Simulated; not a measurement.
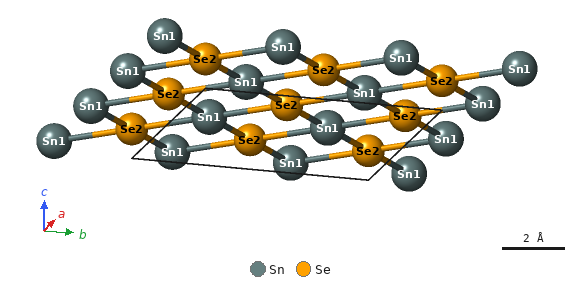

A free-standing layer of SnSe (a generated structure, set up in P4/mmm), before the relaxation. The picture is a ball-and-stick view of the 2 × 2 repeat of the cell, outlined in the plane, without the vacuum, seen from a free direction.

Method: DFT PBE, scalar-relativistic, plane waves, PAW.

The input:
```yaml
crystal:
  lattice:
    - [4.0318655097, 0.0, 0.0]
    - [0.0, 4.0318655097, 0.0]
    - [0.0, 0.0, 23.8]
  atoms:
    - { symbol: Sn, position: [0.5, 0.5, 0.2941176471] }
    - { symbol: Se, position: [0.0, 0.0, 0.2941176471] }
  periodic: [true, true, false]
basis:
  ecutwfc: 420
kpoints:
  mp_grid: { grid: [10, 10, 1] }
hamiltonian:
  xc: pbe
scf:
  occupations: { method: gaussian, width: 0.02 }
output:
  forces: true
  stress: true
  eigenvalues: true
  write_density: true
  write_potential: true
  elf: true
  volumetric_format: npy
relax:
  adjacent_minimum: "off"
  f_tol: 0.01
  max_steps: 80
  cell: { stress_2d_tol: 0.02 }
```

Run as
```bash
dft run input.yaml --threads 1 --pin off --max-ram 2048MiB --backend cpu --events-out ev --progress --plain --runs-dir out
```

> Predict the outcome.

No atom moves by more than 0.005 Å relative to the cell and the layer's centre. In the plane the drawn cell goes a 8.064 → 8.223 Å (+2.0 %), b 8.064 → 8.223 Å (+2.0 %). Near-neighbour distances that change, for instance: Sn1–Se2 2.851 → 2.907 Å. Over 2 accepted moves (3 points after the start) the energy falls by 14.4 meV per atom. All forces vanish by symmetry, so only the cell relaxes. The SCF was repeated once at an unchanged geometry on a basis and grid sized afresh for the cell, which shifted the energy by 0.2 meV per atom at most.

History of the run:

```json
{"step": "0", "E − E(0), meV/atom": "0.00", "note": ""}
{"step": "1", "E − E(0), meV/atom": "-14.15", "note": ""}
{"step": "2", "E − E(0), meV/atom": "-14.25", "note": ""}
{"step": "3", "E − E(0), meV/atom": "-14.40", "note": "same geometry, new basis"}
```

The structure at the end:

```
CELL_PARAMETERS angstrom
4.11134 0.00000 0.00000
0.00000 4.11134 0.00000
0.00000 0.00000 23.80000
ATOMIC_POSITIONS crystal
Sn 0.50000 0.50000 0.29412
Se 0.00000 0.00000 0.29412
```

The end point in the same view:

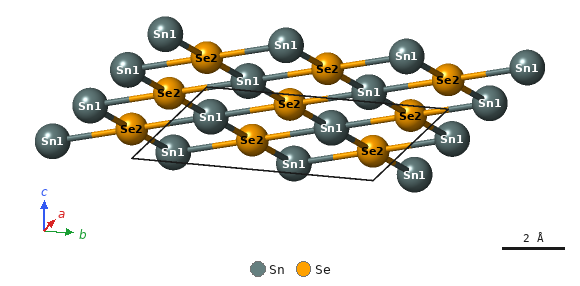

Run time: the PBE cell relaxation behind this (2 atoms in its input) took 56 s of wall time on one thread of Arm Neoverse V1, with a peak memory of 0.59 GiB. The host was shared, and the program was a development build.
